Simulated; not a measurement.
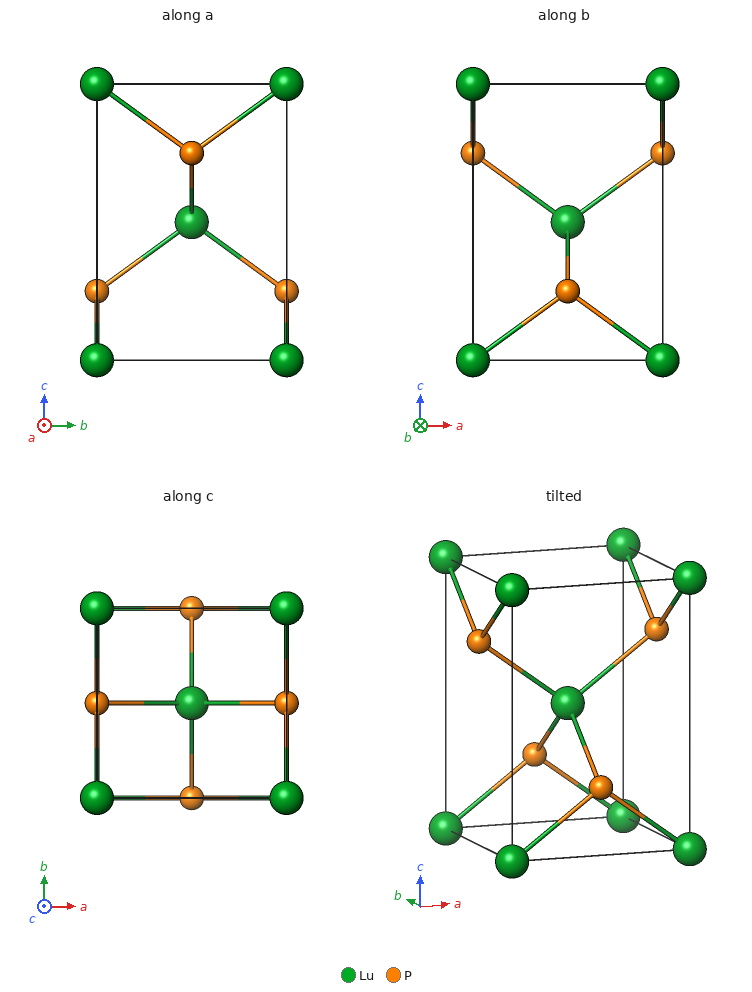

Ball-and-stick drawing of the structure, looking along the a axis, along the b axis, along the c axis and slightly off an axis. The conventional unit cell is drawn as a box.

Lattice parameters: a = 4.340 Å, b = 4.340 Å, c = 6.321 Å, α = 90.00°, β = 90.00°, γ = 90.00°.

> Give the atomic positions as a table of Wyckoff sites.

Space group I-4m2 (No. 119).
| atom | site | x | y | z |
| --- | --- | --- | --- | --- |
| Lu | 2a | 0.0000 | 0.0000 | 0.0000 |
| P | 2d | 0.5000 | 0.0000 | 0.2500 |

The structure was taken from a structure type filled with these elements by a generator (whether the compound takes this form wasn't checked). The cell was then strained or its atoms displaced on purpose. A calculation with the program used it as input.

The r2SCAN single point behind this (2 atoms in its input) took 2.8 s on 2 threads of AMD EPYC 9R45 (Zen 5), with a peak memory of 0.59 GiB. The host was shared with other jobs. The program was a development build.
